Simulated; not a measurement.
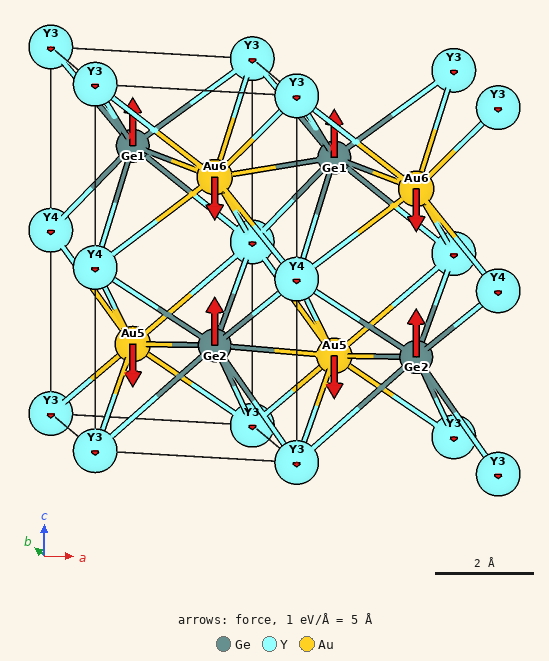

Starting geometry of crystalline YGeAu (a generated structure, set up in P6_3mc) with the computed forces as red arrows. Style: ball-and-stick. Shown: the cell of the calculation, repeated 2 × 1 × 1 with one cell outlined, slightly off an axis.

The start is a swapped structure.

Theory: DFT, PAW plane waves, LDA.

Input file:
```yaml
crystal:
  lattice:
    - [4.363758, 0.0, 0.0]
    - [-2.181879, 3.779129, 0.0]
    - [0.0, 0.0, 7.679319]
  atoms:
    - { symbol: Ge, position: [0.3333, 0.6667, 0.775] }
    - { symbol: Ge, position: [0.6666, 0.3333, 0.275] }
    - { symbol: "Y", position: [0.0, 0.0, 0.0] }
    - { symbol: "Y", position: [0.0, 0.0, 0.5] }
    - { symbol: Au, position: [0.3333, 0.6667, 0.234] }
    - { symbol: Au, position: [0.6666, 0.3333, 0.734] }
  symmetry: { tolerance: 0.0003 }
kpoints:
  mp_grid: { grid: [9, 9, 5], shift: [0, 0, 0] }
magnetization:
  spin_polarized: false
scf:
  occupations: { method: cold, width: 0.0916 }
  lower_state_search: "off"
hamiltonian:
  pseudopotentials: { kind: paw }
  xc: lda
basis:
  ecutwfc: 420
  fft_grid_basis: typed
relax:
  max_steps: 80
  cell: { p_target: 20.0 }
output:
  forces: true
  stress: true
  eigenvalues: true
  bader: true
  populations: true
  elf: true
  write_potential: true
  volumetric_format: npy
  dos:
    e_range: [-12, 8]
    de: 0.05
    projected: { site_lists: { Au: [Au], Ge: [Ge], "Y": ["Y"] } }
  write_density: true
checkpoint:
  read: saved_state
```

Run as
```bash
dft run input.yaml --threads 2 --pin off --max-ram 3584MiB --backend cpu --events-out ev --progress --plain --runs-dir out
```

Q: What follows when this structure is relaxed?

A: It isn't relaxed: the largest force vector, on Ge atoms, is 0.21 eV/Å. The atoms end up moving mostly along the starting forces (cosine between the two patterns 0.99). After 7 accepted moves (8 points after the start) the energy has risen by 93.7 meV per atom. With the target pressure of 20 GPa, the enthalpy E + pV changes by −387 meV per atom. Largest force component: 0.21 eV/Å at the start, 0.0014 eV/Å at the end. Pressure: −4.88 GPa at the start and 19.99 GPa at the end. The SCF was repeated once at an unchanged geometry on a basis and grid sized afresh for the cell, which shifted the energy by 0.6 meV per atom at most. The largest moves relative to the cell, 0.13 Å, are those of Au5 and Au6. Au5 goes along −c. By element the largest moves are Au 0.13 Å, Ge 0.12 Å, Y 0.01 Å. The volume changes by −18.3 %, with a = b 4.364 → 4.242 Å (−2.8 %), c 7.679 → 6.642 Å (−13.5 %). Some distances before and after: Ge1–Au5 3.525 → 2.805 Å, Y3–Y4 3.840 → 3.321 Å, Y3–Au5 3.095 → 2.830 Å, Ge1–Y3 3.055 → 2.815 Å. The space group stays P6_3mc (No. 186).

Run time: the run behind this (6 atoms in its input) took 2.3 min of wall time on 2 threads of Arm Neoverse V2. The host was shared with other jobs. The program was a development build.
